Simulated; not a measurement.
```cif
data_structure
_symmetry_space_group_name_H-M 'P 1'
_symmetry_Int_Tables_number 1
_cell_length_a 9.0392
_cell_length_b 11.5456
_cell_length_c 5.4399
_cell_angle_alpha 90.000
_cell_angle_beta 90.000
_cell_angle_gamma 90.000
_cell_volume 567.73
loop_
_atom_site_label
_atom_site_type_symbol
_atom_site_fract_x
_atom_site_fract_y
_atom_site_fract_z
_atom_site_occupancy
Ba1 Ba 0.00000 0.68590 0.25000 1
Ba2 Ba 0.50000 0.18590 0.25000 1
Ba3 Ba 0.00000 0.31410 0.75000 1
Ba4 Ba 0.50000 0.81410 0.75000 1
Fe1 Fe 0.34640 0.50000 0.00000 1
Fe2 Fe 0.84640 0.00000 0.00000 1
Fe3 Fe 0.15360 0.00000 0.50000 1
Fe4 Fe 0.65360 0.50000 0.50000 1
Fe5 Fe 0.15360 0.00000 0.00000 1
Fe6 Fe 0.65360 0.50000 0.00000 1
Fe7 Fe 0.34640 0.50000 0.50000 1
Fe8 Fe 0.84640 0.00000 0.50000 1
Se1 Se 0.20740 0.37680 0.25000 1
Se2 Se 0.70740 0.87680 0.25000 1
Se3 Se 0.29260 0.12320 0.75000 1
Se4 Se 0.79260 0.62320 0.75000 1
Se5 Se 0.20740 0.62320 0.75000 1
Se6 Se 0.70740 0.12320 0.75000 1
Se7 Se 0.29260 0.87680 0.25000 1
Se8 Se 0.79260 0.37680 0.25000 1
Se9 Se 0.00000 0.11470 0.25000 1
Se10 Se 0.50000 0.61470 0.25000 1
Se11 Se 0.00000 0.88530 0.75000 1
Se12 Se 0.50000 0.38530 0.75000 1
```

Space group Cmcm; built by placing these elements on a known structure type; not relaxed (largest force 0.8 eV/Å); computed pressure about −4 GPa in this cell; computed without spin polarisation.

All numbers below come from DFT, PAW plane waves, PBE.

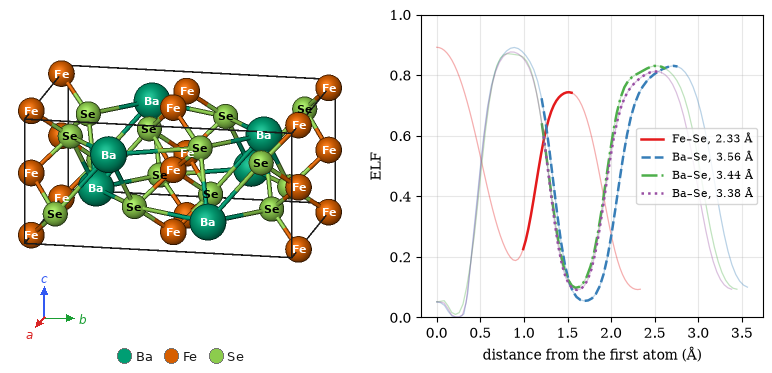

BaFe2Se3. Electron localisation function along straight lines between neighbouring atoms. Thin, pale parts lie inside the atomic spheres. The structure is drawn too.

Core electrons are frozen (PAW), and the valence fields are smoothed inside the atomic spheres.

Compare the contacts.

Fe–Se (2.33 Å): the ELF is about 0.50 at the midpoint.
Ba–Se (3.56 Å): the ELF is about 0.05 at the midpoint (no shared electron pair shows on this line).
Ba–Se (3.44 Å): the ELF is about 0.15 at the midpoint; no shared electron pair shows on this line.
Ba–Se (3.38 Å): the ELF is about 0.10 at the midpoint; no localised pair shows between them.

Time and hardware: the run behind this (12 atoms in its input) needed 2.3 min on one thread (processor not recorded). The program was a development build.
